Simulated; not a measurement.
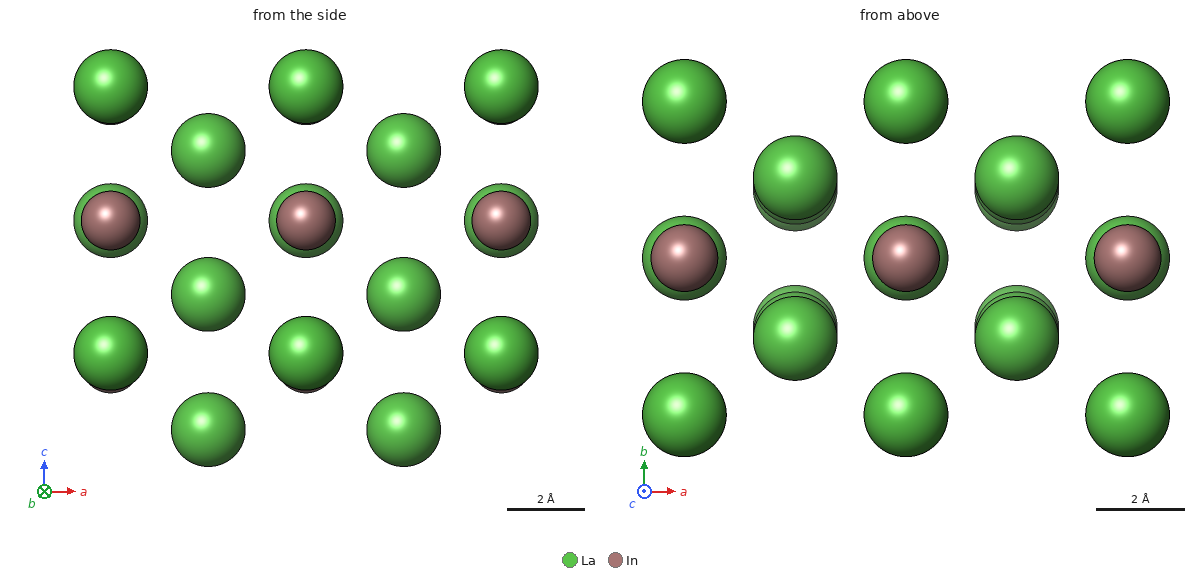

A spheres-only picture of a periodic slab, seen from the side and from above. The surface normal points up in side views; the vacuum is left out. 2×1 cells are drawn in the plane, with atoms at the edges repeated.

The cell holds 9 La, 3 In. The slab was cut from bulk La3In (Pm-3m).

**What do the upper and lower surfaces expose?**

The top face ends in In and La, the bottom face in La. The faces differ, so the slab can carry a dipole.

**What is the thickness of the slab?**

About 9 Å from the lowest to the highest atom.

**Go down through the slab and list the planes.**

Six planes: LaIn / La / LaIn / La / LaIn / La.

**On which plane does the slab lie?**

(1 1 0).

The numbers come from DFT r2SCAN, scalar-relativistic, plane waves, PAW, using a basis cut at 500 eV, k-point mesh 7×5×1, Gaussian smearing of 0.1 eV, no spin polarisation.

**State the work functions.**

3.16 eV at the top and 2.70 eV at the bottom.

Source of the structure: a structure type filled with these elements by a generator (whether the compound takes this form wasn't checked); a slab was cut from it. The atoms were relaxed in a fixed cell with DFT r2SCAN, scalar-relativistic, plane waves, PAW.

Timing: the r2SCAN relaxation behind this (12 atoms in its input) took 9.3 min on 4 threads of Arm Neoverse V2, with a peak memory of 4 GiB. Launch command: `dft run input.yaml --threads 4 --pin off --max-ram 10240MiB --backend cpu --events-out ev --progress --plain --runs-dir out`. The host was shared, and the program was a development build.
